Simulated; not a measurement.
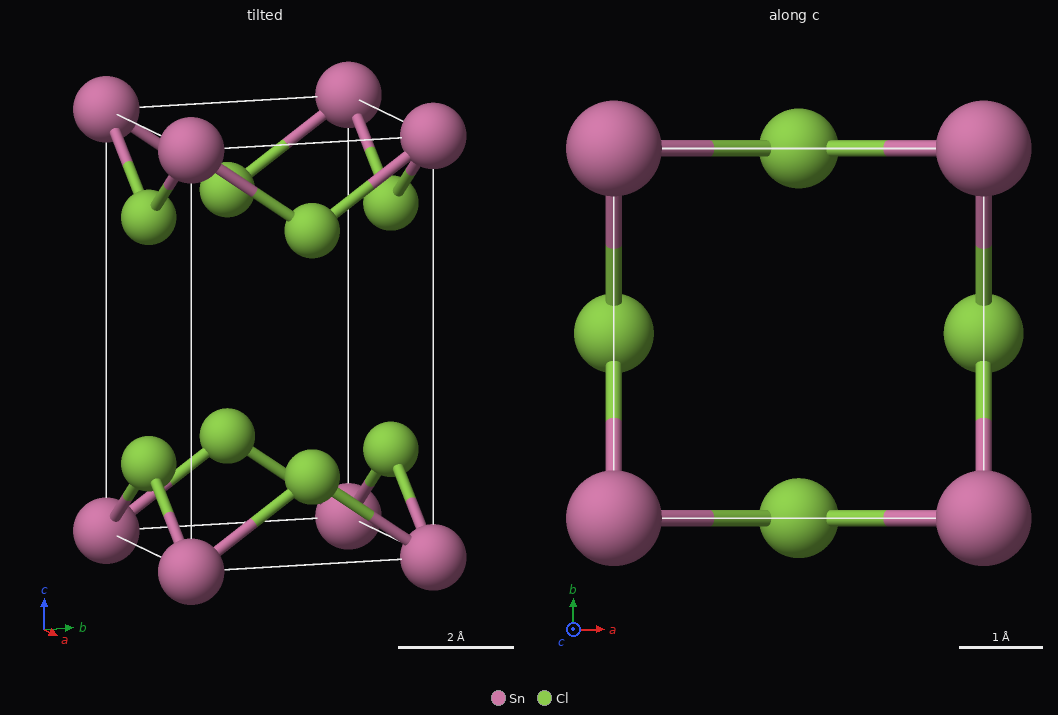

Shown here is a ball-and-stick view of the crystal, taken slightly off an axis and along the c axis. Lines trace the edges of the conventional unit cell. Cell: a = 4.49 Å, b = 4.49 Å, c = 7.48 Å, α = 90.00°, β = 90.00°, γ = 90.00°.

The cell started as a structure type filled with these elements by a generator (whether the compound takes this form wasn't checked). Earlier steps of the study may have refined or changed the cell and positions. An electronic-structure calculation with the program was run on it.

Question: Give a description of the structure.

Answer: This is SnCl4. The symmetry is that of P4/mmm (No. 123), on a primitive tetragonal lattice. Counting shared atoms by their share gives 1 Sn, 4 Cl, or 5 atoms. Each Sn has eight Cl in a cubic arrangement at about 2.7 Å. The Cl atoms are each bonded to two Sn in a bent arrangement at about 2.7 Å. The contacts within bonding distance build SnCl4 layers parallel to (001).

Results below were computed with an electronic-structure code, DFT LDA, scalar-relativistic, plane waves, PAW; the settings were a plane-wave cutoff of 420 eV, an 8×8×6 k-point grid, Gaussian smearing of 0.1 eV, no spin polarisation.

Question: Predict the gap.

Answer: No gap: in this calculation bands cross the Fermi level.

Question: Predict the Bader charges.

Answer: Sn +1.69 e; Cl -0.42 e.

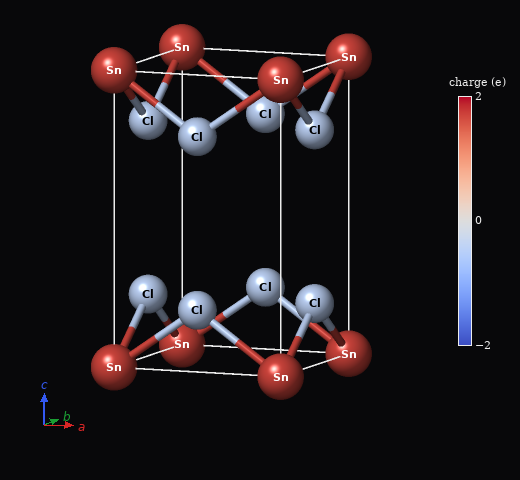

The atoms coloured by those charges. The run's cell of 5 atoms is drawn.

Question: Is the structure relaxed at this level of theory?

Answer: No. The largest force is 0.30 eV/Å, on Cl. The pressure is -3.2 GPa, so the cell would contract.

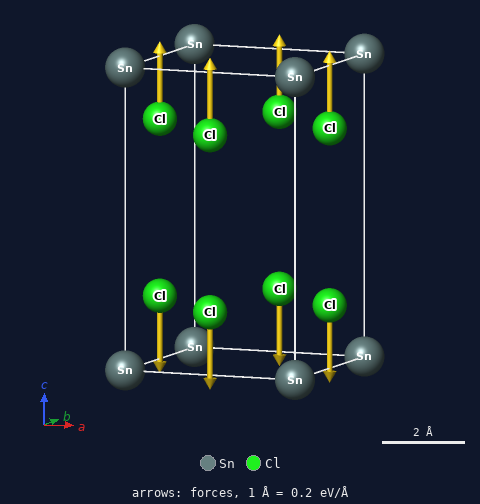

The forces as arrows. The run's cell of 5 atoms is drawn.

Cost: the LDA single point behind this (5 atoms in its input) took 48 s on one thread of Intel Xeon Platinum 8488C (Sapphire Rapids), with a peak memory of 0.68 GiB. Command: `dft run input.yaml --threads 1 --pin off --max-ram 2048MiB --backend cpu --events-out ev --progress --plain --runs-dir out`. The host was shared with other jobs. The program was a development build.
